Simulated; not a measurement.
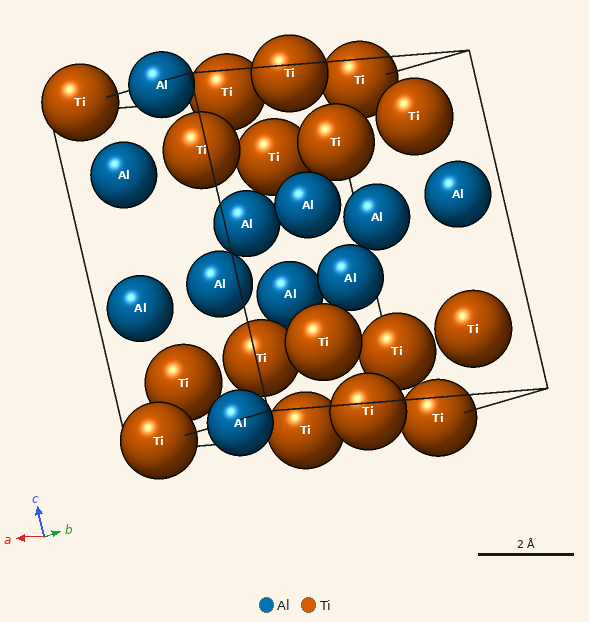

*The input geometry (spheres-only view of the cell of the calculation, seen at an oblique angle). An atom can appear more than once, as a periodic image.*

Run report: TiAl, density-of-states calculation

TiAl (20 atoms in the cell), computed with DFT PBE, scalar-relativistic, plane waves, PAW, no spin polarisation.

The structure was built on a prototype by a generator; it need not be a known phase. It belongs to a series of runs on one base structure; here: elements placed on the hcp lattice with like neighbours, relaxed.

What the program printed:
```
scf.n_extra_bands = 10 over 75 filled bands (N_el = 150.0): the run solves 85 bands
Engine: dft, x86_64-unknown-linux-gnu
Pseudopotentials: kind: paw
Pseudopotential: Al, paw, valence charge 3, recommended cutoff 420 eV (normal), Al.paw
Pseudopotential: Ti, paw, valence charge 12, recommended cutoff 420 eV (normal), Ti.paw
Functional definition: PBE
  parameter kappa = 0.804
  parameter beta = 0.06672455060314922
  exchange = pbe_x(kappa = kappa, mu = beta*pi^2/3)
  correlation = pbe_c(beta = beta)
Crystal: 20 atoms, lattice volume = 332.493 Å³
Basis set: ecut = 420 eV, 6505 PW (Γ), exchange–correlation on 96×96×108 points (8 copies of the dense FFT grid, shifted against one another)
Bands: 85, of which v1, the nominal top of the filled ones, is band 75 counted from 1 (74 counted from 0)
Symmetry: 1 space group operations
Space group: P1 (ITA 1), of the structure as read, at distance tolerance 6.9e-5 Å
k-points: 63 of 125 (time reversal used)
Non-local potential: Al, projectors of the file, l = 0: 2, l = 1: 2, l = 2: 1
Non-local potential: Ti, projectors of the file, l = 0: 3, l = 1: 2, l = 2: 3, l = 3: 1
PAW form: soft (Blöchl's): semilocal exchange-correlation on the pseudo side does not see the compensation charge
PAW one-centre angular grid: Al, 110 points (default); XC on 64 Gauss nodes
PAW one-centre angular grid: Ti, 590 points (default); XC on 64 Gauss nodes
Initial density: superposition of atomic densities (neutral atoms: chi_scale 0, normalization atom), corrected by the library's trained network
Initial wavefunctions: pseudopotential atomic-orbital guess
Functional: x = pbe(κ = 0.804, μ = 0.2195149727645171), c = pbe(β = 0.06672455060314922)
SCF iter   1: F=—  HF=-30375.736704 eV  |F-HF|=—  |Δ(HF+E_count)|=         —  Δρ=7.36e-3  dr2=4.09e-1  ethr=1.77e-3  ⟨swp⟩=6.0  Hψ=22687  notcnv=0
preconditioner: auto → Kerker (q_TF=auto, 2.389 Å⁻¹)  [metal: Δε(μ)=0.005 eV  Ē_g=3.279 eV  σ=0.100 eV  W_gap=0.03  n_scr=80 (ndim 8)  ℏωp=17.0 eV  f_vac=0.000  D(μ)=19.44/eV (n_scr^D=196)]
SCF iter   2: F=—  HF=-30375.713886 eV  |F-HF|=—  |Δ(HF+E_count)|=   2.28e-2  Δρ=3.30e-3  dr2=7.95e-2  ethr=2.73e-4  ⟨swp⟩=1.0  Hψ=6301  notcnv=0
SCF iter   3: F=—  HF=-30375.705907 eV  |F-HF|=—  |Δ(HF+E_count)|=   7.98e-3  Δρ=1.15e-3  dr2=5.64e-3  ethr=5.30e-5  ⟨swp⟩=2.0  Hψ=6284  notcnv=0
SCF iter   4: F=—  HF=-30375.705032 eV  |F-HF|=—  |Δ(HF+E_count)|=   8.75e-4  Δρ=3.70e-4  dr2=6.91e-4  ethr=3.76e-6  ⟨swp⟩=2.0  Hψ=7135  notcnv=0
SCF iter   5: F=—  HF=-30375.704913 eV  |F-HF|=—  |Δ(HF+E_count)|=   1.18e-4  Δρ=8.89e-5  dr2=3.74e-5  ethr=4.61e-7  ⟨swp⟩=2.0  Hψ=7306  notcnv=0
SCF iter   6: F=—  HF=-30375.705039 eV  |F-HF|=—  |Δ(HF+E_count)|=   1.25e-4  Δρ=2.97e-5  dr2=5.39e-6  ethr=2.49e-8  ⟨swp⟩=2.0  Hψ=7274  notcnv=0
SCF iter   7: F=—  HF=-30375.705038 eV  |F-HF|=—  |Δ(HF+E_count)|=   3.89e-7  Δρ=8.50e-6  dr2=3.44e-7  ethr=3.60e-9  ⟨swp⟩=2.0  Hψ=6383  notcnv=0
SCF iter   8: F=-30375.705038 eV  HF=-30375.705038 eV  |F-HF|=1.92e-8  |Δ(HF+E_count)|=   4.20e-8  Δρ=2.20e-6  dr2=2.47e-8  ethr=6.67e-11  ⟨swp⟩=15.2  Hψ=33043  notcnv=0
SCF 1 converged in 8 iterations: F = -30375.705038 eV  dr2 = 2.47e-8
  greatest PAW one-centre occupation: 0.999 electrons in one spin orbital (limit 2), on the Ti atom at site 18 (counted from 0), in its partial waves of l = 0
```

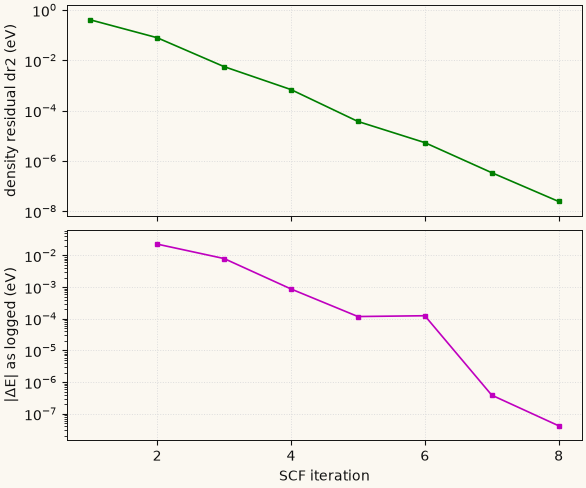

*Convergence of the self-consistent field: density residual dr2 and size of the energy change against the SCF iteration.*

The residual falls at every step.

```
SCF converged after 8 iterations
Free energy (F): -30375.705038 eV
Harris-Foulkes:  -30375.705038 eV  (|F-HF|=1.92e-8)
Internal energy: -30375.605292 eV  (E = F + TS)
E sigma→0 (E₀):  -30375.655165 eV
Entropy (-TS):   -0.099746 eV (-4.987 meV/atom)
Fermi energy:    10.730138 eV
--- Per-component energies (eV) ---
  E_band       = -1683.251461
  E_kinetic    = 2958.143196
  E_local      = -12967.195886  (includes V_loc(G=0)·N_el)
  E_nonlocal   = 186.974880
  E_hartree    = 5700.221401
  E_xc         = -1374.552711
  E_vxc        = -1512.412194  (∫ρ·V_xc dr)
  E_paw        = -15152.320227  (= ΣΔE_a)
  E_vpaw       = -1749.203259  (= ΣTr[D̂ρ^β])
  E_aug_tail   = 0.001221  (compensation charges beyond the density's cutoff)
  E_ewald      = -9726.877165
  E_smearing   = -0.099746  (= −TS)
  E_closure    = 0.000000  (closes the sum)
  Σ components = -30375.705038   (vs F -30375.705038, Δ=0.00e0)
--- Forces (eV/Å), atoms counted from 1 ---
  atom   1  Al     0.00520501    -0.01583350     0.01048658
  atom   2  Al     0.02791534     0.02472437     0.00024553
  atom   3  Al    -0.01903377    -0.02108291    -0.00276225
  atom   4  Al     0.03874735     0.01016084    -0.00705773
  atom   5  Al    -0.02219224    -0.02158500     0.01238447
  atom   6  Al    -0.02716947    -0.01842374    -0.00095619
  atom   7  Al     0.01291036     0.02314138     0.01745472
  atom   8  Al    -0.02797276    -0.03622038    -0.01011244
  atom   9  Al     0.03055830     0.04080563    -0.00267411
  atom  10  Al    -0.01595103     0.00945561     0.00492405
  atom  11  Ti     0.00260086     0.01881030     0.02056616
  atom  12  Ti    -0.01905774    -0.02027934    -0.02270499
  atom  13  Ti     0.01925652     0.02747794     0.00871900
  atom  14  Ti    -0.00077379     0.02322738    -0.03039585
  atom  15  Ti    -0.00631341    -0.05162025     0.01442886
  atom  16  Ti     0.03525057    -0.00053057    -0.00933059
  atom  17  Ti    -0.04013276    -0.03004153    -0.03123090
  atom  18  Ti     0.00983222     0.02923267    -0.01000962
  atom  19  Ti     0.00413546     0.02105561     0.01119704
  atom  20  Ti    -0.00779279    -0.01246344     0.02681729
  max |Σ_I F_I| component: 2.22e-5 eV/Å
--- Stress (GPa, compression-positive) ---
       -0.061994       0.307822      -0.097058
        0.307822       0.170696       0.028827
       -0.097058       0.028827      -0.178876
  P = ⅓ Tr σ = -0.0234 GPa (-0.234 kbar)
--- Band table (eV; the first three rows and the last of 63) ---
  k-point 0: bands = ["-45.9275", "-45.9038", "-45.8882", "-45.8679", "-45.8338", "-45.7968", "-45.7736", "-45.7607", "-45.7480", "-45.7108", "-22.4100", "-22.3887", "-22.3586", "-22.3557", "-22.3245", "-22.3168", "-22.2664", "-22.2392", "-22.2292", "-22.2205", "-22.2110", "-22.1929", "-22.1543", "-22.1288", "-22.1273", "-22.1087", "-22.0793", "-22.0623", "-22.0350", "-22.0107", "-21.9810", "-21.9749", "-21.9509", "-21.9395", "-21.9149", "-21.8865", "-21.8790", "-21.8641", "-21.8430", "-21.7897", "1.3278", "4.0315", "4.3711", "4.5271", "4.5657", "4.8300", "5.0601", "6.2667", "6.8904", "6.9154", "7.1320", "7.2320", "7.4834", "7.5731", "7.5923", "8.2795", "8.3516", "8.6191", "8.8827", "9.0106", "9.0380", "9.3680", "9.4187", "9.5797", "9.7021", "9.7479", "9.8973", "9.9920", "10.0993", "10.2239", "10.2904", "10.4662", "10.6215", "10.6784", "10.7386", "10.8437", "10.8533", "11.0452", "11.2254", "11.3191", "11.4227", "11.5697", "11.5873", "11.6831", "11.7839"]
  k-point 1: bands = ["-45.9275", "-45.9038", "-45.8882", "-45.8679", "-45.8338", "-45.7968", "-45.7736", "-45.7607", "-45.7480", "-45.7108", "-22.4100", "-22.3887", "-22.3586", "-22.3557", "-22.3245", "-22.3169", "-22.2663", "-22.2390", "-22.2292", "-22.2205", "-22.2111", "-22.1929", "-22.1543", "-22.1288", "-22.1273", "-22.1087", "-22.0792", "-22.0624", "-22.0350", "-22.0108", "-21.9810", "-21.9750", "-21.9509", "-21.9395", "-21.9149", "-21.8866", "-21.8790", "-21.8641", "-21.8430", "-21.7897", "1.3970", "3.6853", "4.3224", "4.5561", "4.5845", "4.6610", "5.5668", "6.2830", "6.7537", "6.9885", "7.2401", "7.3214", "7.4965", "7.6752", "7.8540", "7.9595", "8.1607", "8.6313", "8.7999", "9.0075", "9.2097", "9.2552", "9.3560", "9.5715", "9.7099", "9.8108", "9.9030", "9.9700", "10.0599", "10.1523", "10.2582", "10.5171", "10.6439", "10.6582", "10.7267", "10.8045", "10.8450", "11.0648", "11.1724", "11.3878", "11.4707", "11.5149", "11.6255", "11.7122", "11.7768"]
  k-point 2: bands = ["-45.9275", "-45.9038", "-45.8882", "-45.8679", "-45.8338", "-45.7968", "-45.7736", "-45.7607", "-45.7480", "-45.7108", "-22.4099", "-22.3887", "-22.3586", "-22.3556", "-22.3244", "-22.3169", "-22.2661", "-22.2387", "-22.2292", "-22.2206", "-22.2112", "-22.1929", "-22.1543", "-22.1289", "-22.1273", "-22.1087", "-22.0792", "-22.0624", "-22.0350", "-22.0109", "-21.9810", "-21.9750", "-21.9510", "-21.9395", "-21.9149", "-21.8868", "-21.8790", "-21.8642", "-21.8430", "-21.7897", "1.5332", "3.2460", "4.3038", "4.4903", "4.5856", "4.6737", "6.0259", "6.3368", "6.7937", "7.0721", "7.2994", "7.3830", "7.4972", "7.6158", "7.7571", "8.1633", "8.2941", "8.4832", "8.5877", "9.0384", "9.1031", "9.2010", "9.4464", "9.5450", "9.7247", "9.7737", "9.8203", "9.9695", "10.0303", "10.1632", "10.2893", "10.4148", "10.5336", "10.6349", "10.6956", "10.8243", "10.8538", "11.0427", "11.1927", "11.3276", "11.4942", "11.5819", "11.6461", "11.7966", "11.8813"]
  k-point 62: bands = ["-45.9187", "-45.9092", "-45.8892", "-45.8683", "-45.8382", "-45.7992", "-45.7747", "-45.7612", "-45.7397", "-45.7128", "-22.3955", "-22.3658", "-22.3559", "-22.3319", "-22.3168", "-22.3066", "-22.2800", "-22.2607", "-22.2534", "-22.2345", "-22.2063", "-22.1922", "-22.1696", "-22.1457", "-22.1317", "-22.1051", "-22.0919", "-22.0595", "-22.0251", "-22.0060", "-21.9947", "-21.9741", "-21.9449", "-21.9354", "-21.9164", "-21.8779", "-21.8692", "-21.8605", "-21.8403", "-21.7971", "2.0093", "2.6232", "3.8455", "4.2723", "4.6228", "5.2981", "6.0959", "6.3330", "6.4842", "6.7441", "7.2807", "7.4323", "7.5084", "8.0198", "8.3331", "8.3874", "8.6222", "8.6945", "8.8855", "9.0110", "9.1914", "9.2854", "9.3954", "9.5618", "9.6894", "9.7322", "9.9232", "10.0436", "10.1061", "10.1463", "10.2132", "10.2548", "10.5516", "10.6101", "10.6857", "10.8358", "10.9228", "10.9835", "11.1334", "11.1757", "11.3505", "11.4414", "11.5391", "11.6393", "11.7454"]
--- Löwdin populations: 20 sites ---
  site symbol       q [e]
     0     Al      3.2321
     1     Al      3.2359
     2     Al      3.2161
     3     Al      3.3313
     4     Al      3.3253
     5     Al      3.1506
     6     Al      3.2367
     7     Al      3.2339
     8     Al      3.2857
     9     Al      3.4968
    10     Ti     11.6047
    11     Ti     11.6312
    12     Ti     11.5572
    13     Ti     11.6248
    14     Ti     11.5886
    15     Ti     11.5951
    16     Ti     11.6038
    17     Ti     11.5861
    18     Ti     11.6407
    19     Ti     11.5814
  spilling = 0.008281 (of n_electrons = 150.000000)
```

File populations.tsv:
```
# site	symbol	l	j	q
# orbitals = lowdin
# n_electrons = 150.000000
# spilling = 0.008281
0	Al	0_3S	-	0.947464
0	Al	1_3P	-	2.284601
1	Al	0_3S	-	0.944620
1	Al	1_3P	-	2.291284
2	Al	0_3S	-	0.945445
2	Al	1_3P	-	2.270656
3	Al	0_3S	-	0.957493
3	Al	1_3P	-	2.373831
4	Al	0_3S	-	0.933782
4	Al	1_3P	-	2.391491
5	Al	0_3S	-	0.917262
5	Al	1_3P	-	2.233326
6	Al	0_3S	-	0.931917
6	Al	1_3P	-	2.304741
7	Al	0_3S	-	0.952457
7	Al	1_3P	-	2.281488
8	Al	0_3S	-	0.950536
8	Al	1_3P	-	2.335169
9	Al	0_3S	-	0.998266
9	Al	1_3P	-	2.498516
10	Ti	0_3S	-	1.888576
10	Ti	0_4S	-	0.683191
10	Ti	1_3P	-	5.985005
10	Ti	2_3D	-	3.047900
11	Ti	0_3S	-	1.889311
11	Ti	0_4S	-	0.745059
11	Ti	1_3P	-	5.983525
11	Ti	2_3D	-	3.013286
12	Ti	0_3S	-	1.882926
12	Ti	0_4S	-	0.633013
12	Ti	1_3P	-	5.984875
12	Ti	2_3D	-	3.056422
13	Ti	0_3S	-	1.891492
13	Ti	0_4S	-	0.741239
13	Ti	1_3P	-	5.985397
13	Ti	2_3D	-	3.006697
14	Ti	0_3S	-	1.885142
14	Ti	0_4S	-	0.677235
14	Ti	1_3P	-	5.984960
14	Ti	2_3D	-	3.041267
15	Ti	0_3S	-	1.887229
15	Ti	0_4S	-	0.683116
15	Ti	1_3P	-	5.984730
15	Ti	2_3D	-	3.039990
16	Ti	0_3S	-	1.882875
16	Ti	0_4S	-	0.684240
16	Ti	1_3P	-	5.983637
16	Ti	2_3D	-	3.053067
17	Ti	0_3S	-	1.882203
17	Ti	0_4S	-	0.697499
17	Ti	1_3P	-	5.984881
17	Ti	2_3D	-	3.021508
18	Ti	0_3S	-	1.895927
18	Ti	0_4S	-	0.758495
18	Ti	1_3P	-	5.985186
18	Ti	2_3D	-	3.001063
19	Ti	0_3S	-	1.885916
19	Ti	0_4S	-	0.655665
19	Ti	1_3P	-	5.984604
19	Ti	2_3D	-	3.055201
```

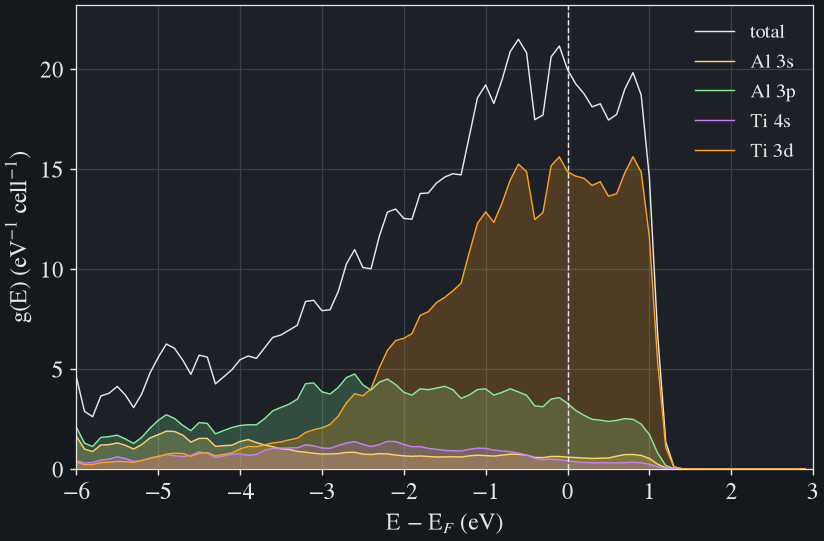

*Density of states (projected on Löwdin-orthogonalised atomic shells), with energies from the Fermi level.*

There are states at the Fermi level: a metal at this level of theory.

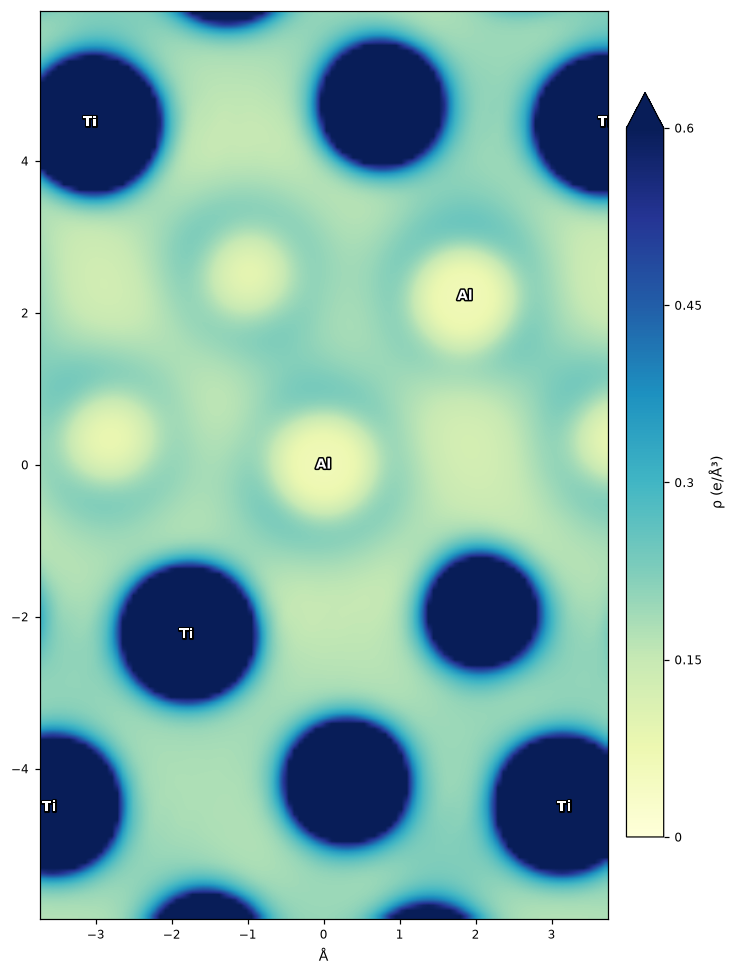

*Valence charge density (pseudo) on the (011̄) plane of the conventional cell.*

Away from the nuclei the density in this plane falls to 0.13 e/Å³ at its lowest. The fields are those of the smooth PAW valence density.

This output came from the following input.

Input file:
```yaml
crystal:
  lattice:
    - [4.283508, -2.541207, -4.72367]
    - [4.221568, -2.531095, 4.661293]
    - [-1.363877, -7.51806, 0.00134]
  atoms:
    - { symbol: Al, position: [0.1414500615, 0.3922682677, 0.5896888139] }
    - { symbol: Al, position: [0.9382058958, 0.18409015, 0.3974866222] }
    - { symbol: Al, position: [0.632850891, 0.8845527551, 0.59916446] }
    - { symbol: Al, position: [0.4374860931, 0.6850997887, 0.3948854392] }
    - { symbol: Al, position: [0.8368723498, 0.0892647754, 0.7969806885] }
    - { symbol: Al, position: [0.0601653399, 0.8153763214, 0.6006013385] }
    - { symbol: Al, position: [0.8614695432, 0.6080217048, 0.4138092756] }
    - { symbol: Al, position: [0.5615515364, 0.3124036642, 0.6079669036] }
    - { symbol: Al, position: [0.3621202238, 0.1118435552, 0.4093457805] }
    - { symbol: Al, position: [0.9557971193, 0.7095427432, 0.9974568056] }
    - { symbol: Ti, position: [0.231014302, 0.4910119539, 0.1859485528] }
    - { symbol: Ti, position: [0.0334998528, 0.2854985854, 0.0012022498] }
    - { symbol: Ti, position: [0.7408816892, 0.9829110255, 0.1887650084] }
    - { symbol: Ti, position: [0.5375124999, 0.7865042038, 0.9934633985] }
    - { symbol: Ti, position: [0.326531656, 0.5875785021, 0.7997355486] }
    - { symbol: Ti, position: [0.1693592791, 0.9169701742, 0.1976156382] }
    - { symbol: Ti, position: [0.7621457026, 0.5057080989, 0.8151931093] }
    - { symbol: Ti, position: [0.6735656795, 0.415567316, 0.2052603941] }
    - { symbol: Ti, position: [0.4700251113, 0.2102963712, 0.0024991749] }
    - { symbol: Ti, position: [0.2518403928, 0.010677129, 0.8198786016] }
basis:
  ecutwfc: 420
kpoints:
  mp_grid: { grid: [5, 5, 5] }
hamiltonian:
  xc: pbe
scf:
  occupations: { method: gaussian, width: 0.1 }
  n_extra_bands: 10
output:
  forces: true
  stress: true
  eigenvalues: true
  populations: true
  dos:
    method: { smearing: { sigma: 0.1, scheme: gaussian } }
    projected: true
    de: 0.02
  write_density: true
  write_potential: true
  elf: true
  volumetric_format: npy
```

Launched with:
```bash
dft run input.yaml --threads 4 --pin off --max-ram 9216MiB --backend cpu --events-out ev --progress --plain --runs-dir out
```

Summary:

```json
{"quantity": "outcome", "value": "converged"}
{"quantity": "space group (tolerance 0.01 Å)", "value": "P1 (1)"}
{"quantity": "electrons treated", "value": "150"}
{"quantity": "free energy", "value": "−30375.7050 eV"}
{"quantity": "Fermi energy", "value": "10.730 eV"}
{"quantity": "gap on the k-point mesh", "value": "none (metallic)"}
{"quantity": "pressure", "value": "−0.02 GPa"}
{"quantity": "largest force (length of the vector)", "value": "0.059 eV/Å"}
{"quantity": "hardware", "value": "4 threads of Intel Xeon (Granite Rapids), 32 GiB of memory available, shared host"}
{"quantity": "wall time", "value": "36 s (CPU time 2.4 min)"}
{"quantity": "peak memory", "value": "1.6 GiB"}
```
